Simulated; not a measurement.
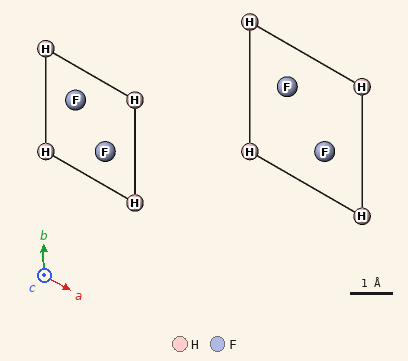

Two geometries of crystalline HF (built on the nickel arsenide_194 type) (coarse preliminary run), drawn at one scale. One is the start of a relaxation, the other its converged end. The picture is a ball-and-stick view of the cell of the calculation, seen along the c axis.

Level of theory: DFT PBE, scalar-relativistic, plane waves, PAW. Set-up: plane-wave cutoff 420 eV; k-point mesh 6 × 6 × 4; occupations gaussian; smearing width 0.1 eV; no spin polarisation; cell and atoms relaxed; force threshold 0.04 eV/Å; at most 70 steps.

Which one is relaxed?

Answer. The left one is the relaxed one. Case: nickel arsenide type (P6_3/mmc, No. 194). The energy falls by 502 meV per atom in 7 accepted moves (9 points after the start). All forces vanish by symmetry, so only the cell relaxes. The pressure goes from −22.67 to −0.02 GPa. The SCF was repeated twice at an unchanged geometry on a basis and grid sized afresh for the cell, which shifted the energy by 3.5 meV per atom at most. No atom moves by more than 0.005 Å relative to the cell. The volume changes by −42.4 %, with a = b 3.107 → 2.467 Å (−20.6 %), c 4.438 → 4.053 Å (−8.7 %). The space group stays P6_3/mmc (No. 194).

Timing: the PBE cell relaxation behind this (4 atoms in its input) took 7.9 s on one thread of Arm Neoverse V1, with a peak memory of 0.27 GiB. The command was `dft run input.yaml --threads 1 --pin off --max-ram 2560MiB --backend cpu --events-out ev --progress --plain --runs-dir out`. The host was shared, and the program was a development build.
